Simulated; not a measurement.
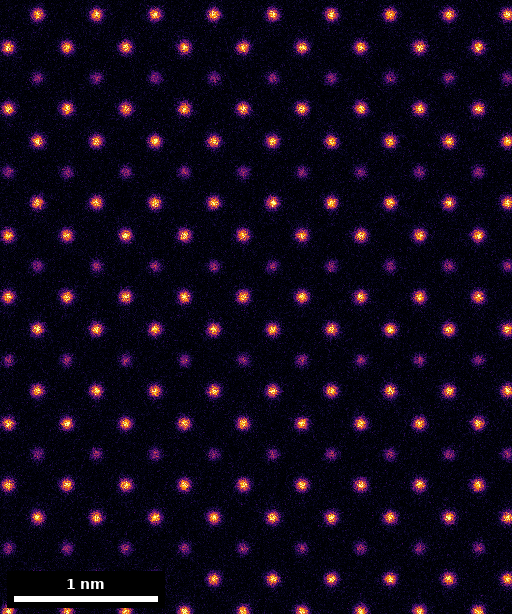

Dark-field STEM-like image of a crystal. The image is simulated as a sum over atoms of Z^1.7, blurred by a 0.62 Å probe (no channelling). The probe carries 15 % of its weight in a tail 2.5 times as wide. Shot noise was added.

Question: Measure the repeat of the pattern.

Answer: The pattern repeats on a centred rectangular net of 4.1 × 13.1 Å.

Question: What is the plane group of the image?

Answer: c2mm: perpendicular mirror lines on a centred net, with further twofold points between them.

The crystal is Th$_{2}$TeN$_{2}$ (I4/mmm, No. 139) seen along [100]. Structure used: the input geometry of an electronic-structure calculation (not necessarily at equilibrium).

Cost: the calculation behind this (5 atoms in its input, 2 SCF iterations) took 67 s on 8 threads (processor not recorded). The program was a development build.
